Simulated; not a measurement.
SnTe

```
CELL_PARAMETERS angstrom
6.25109 0.00000 0.00000
0.00000 6.25109 0.00000
0.00000 0.00000 6.25109
ATOMIC_POSITIONS crystal
Sn 0.00000 0.00000 0.00000
Sn 0.50000 0.50000 0.00000
Sn 0.50000 0.00000 0.50000
Sn 0.00000 0.50000 0.50000
Te 0.50000 0.00000 0.00000
Te 0.00000 0.50000 0.00000
Te 0.00000 0.00000 0.50000
Te 0.50000 0.50000 0.50000
```

Space group Fm-3m; started from the rocksalt prototype, which need not be the ambient phase; changed on purpose from its base cell (hydrostatic strain -2.0%); computed pressure about 3 GPa in this cell.

Computed with DFT, r2SCAN, plane waves, PAW.

In a PAW calculation such maps are meaningful between the atoms, not at the nuclei.

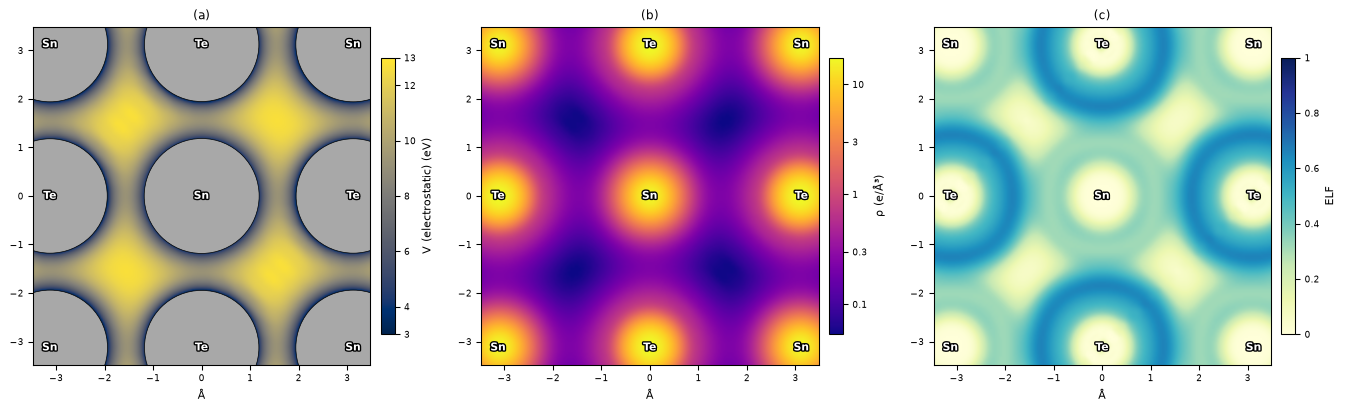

Figure 1. (a) electrostatic potential energy of an electron; (b) valence electron density; (c) ELF on the (010) plane of the conventional cell. Grey discs cover the atomic cores in the potential map.

What do the fields say about this system?

Answer. Atoms in the plane: Sn and Te.
Sn–Te (3.13 Å): the density is about 0.24 e/Å³ at the midpoint; the ELF peaks at about 0.65 in the valence shell of Te, 1.3 Å from its nucleus, and drops to about 0.30 between the two atoms.
Between the atoms the lowest density in this plane is 0.05 e/Å³.
Outside the cores the potential energy rises away from the atoms and is highest about 2.1 Å from the nearest atoms; its zero is arbitrary.

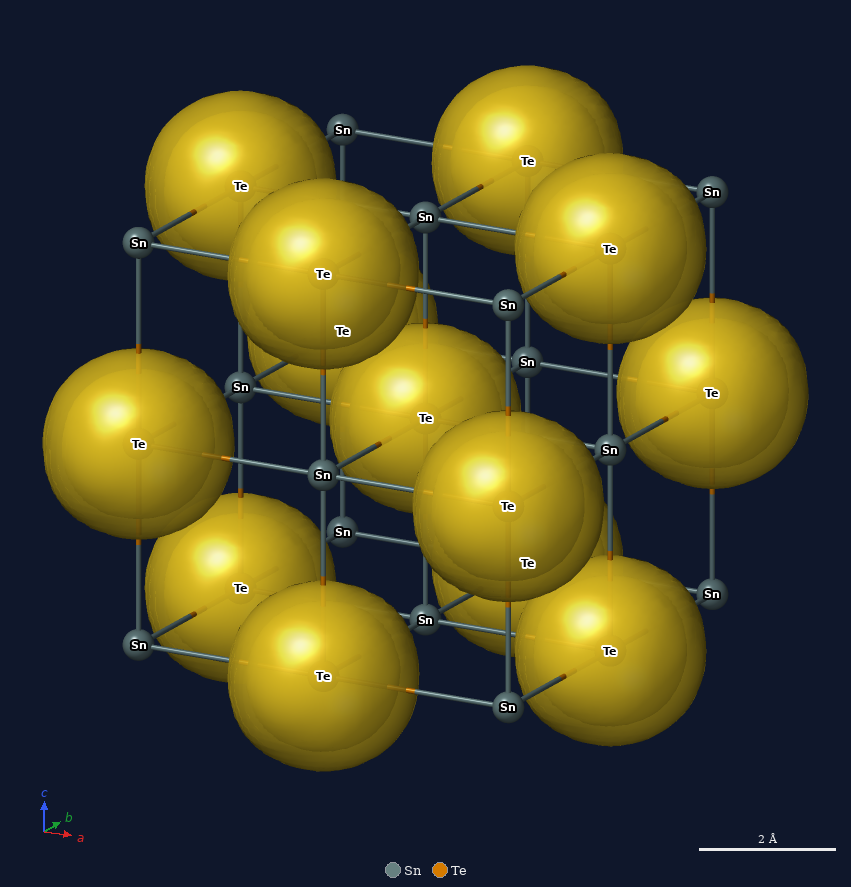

Figure 2. Isosurface of the ELF at 0.6 (yellow), seen at an oblique angle. Only the valence region is drawn (cores and ρ < 0.01 e/Å³ removed). Sticks mark near contacts.

Describe the localisation domains.

Answer. At this value the surface marks out four regions wrapped around Te (the valence shell of each), counted in one cell of 8 atoms. Any copies at cell faces, edges or corners count once.

Cost: the r2SCAN single point behind this (2 atoms in its input) took 2.5 s of wall time on 2 threads of AMD EPYC 7R13 (Zen 3), with a peak memory of 0.77 GiB. Launch command: `dft run input.yaml --threads 2 --pin off --max-ram 20275MiB --backend cpu --events-out ev --progress --plain --runs-dir out`. The host was shared, so the time is rough. The program was a development build.
